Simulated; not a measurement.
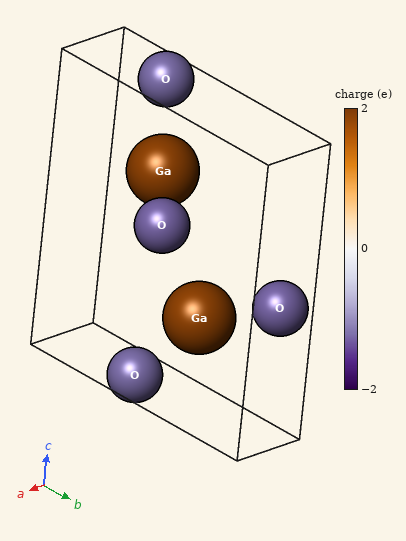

We look at a spheres-only model of the crystal slightly off an axis. The cell (the run's own, in a reduced setting) is drawn as a box. The atoms of this Ga2O3 cell are coloured by their Bader charge.

Run with DFT PBE, scalar-relativistic, plane waves, PAW and these settings: wavefunction cutoff 420 eV, k-points about 0.24 Å⁻¹ apart, Gaussian smearing of 0.02 eV, no spin polarisation.

Summarise the charge transfer.

Answer. Most positive: Ga; most negative: O. Charges: about Ga +1.9 e; O -1.3 to -1.2 e.

The structure was taken from a structure type filled with these elements by a generator (whether the compound takes this form wasn't checked). Earlier steps of the study may have refined or changed the cell and positions. A calculation with the program used it as input.

Time and hardware: the PBE single point behind this (5 atoms in its input) took 4.2 min of wall time on one thread of Intel Xeon Platinum 8259CL (Skylake/Cascade Lake), with a peak memory of 0.97 GiB. The host was shared, and the program was a development build.
